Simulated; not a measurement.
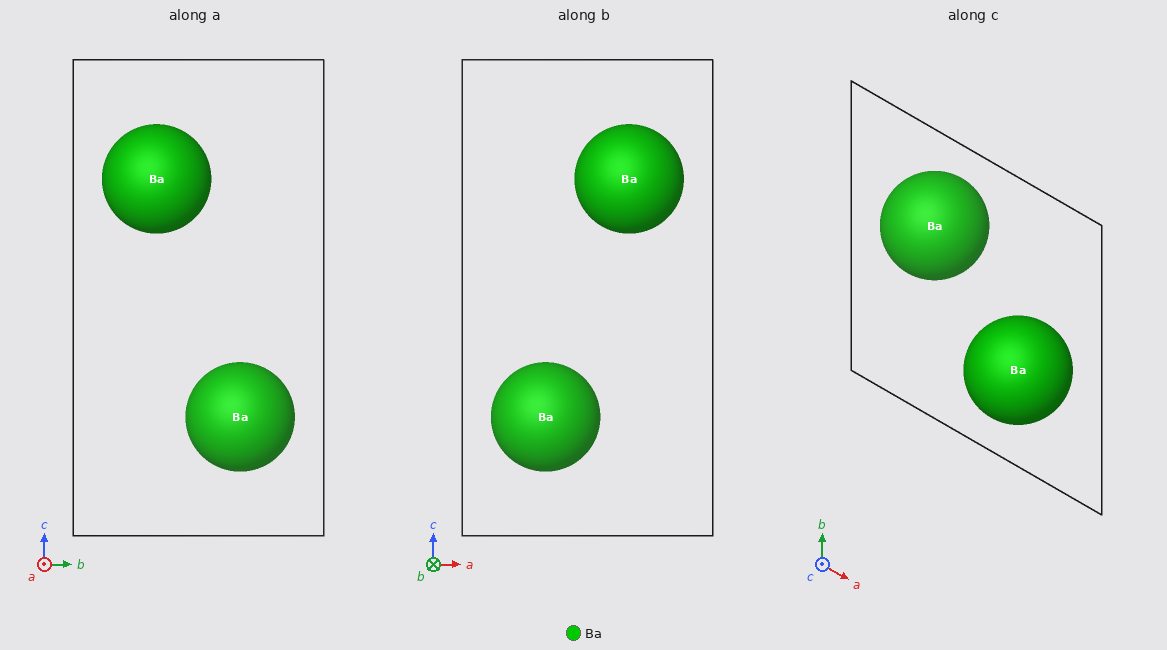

This spheres-only model is shown along the a axis, along the b axis and along the c axis. Atoms at the boundary of the conventional unit cell (the box) are drawn once for each face, edge or corner they touch.

Lattice parameters: a = 4.4687 Å, b = 4.4687 Å, c = 7.3516 Å, α = 90.000°, β = 90.000°, γ = 120.000°.

Reconstruct the structure as a CIF in P1 with every atom of the cell.

Answer.
```cif
data_structure
_symmetry_space_group_name_H-M 'P 1'
_symmetry_Int_Tables_number 1
_cell_length_a 4.4687
_cell_length_b 4.4687
_cell_length_c 7.3516
_cell_angle_alpha 90.000
_cell_angle_beta 90.000
_cell_angle_gamma 120.000
_cell_volume 127.14
loop_
_atom_site_label
_atom_site_type_symbol
_atom_site_fract_x
_atom_site_fract_y
_atom_site_fract_z
_atom_site_occupancy
Ba1 Ba 0.3333 0.6667 0.2500 1
Ba2 Ba 0.6667 0.3333 0.7500 1
```

The model was built from a textbook structure type filled with this element (whether it is the usual form wasn't checked). The structure drawn was relaxed with the program, DFT PBE, scalar-relativistic, plane waves, PAW.

The PBE cell relaxation behind this (2 atoms in its input) took 16 s on one thread (processor not recorded). The program was a development build.
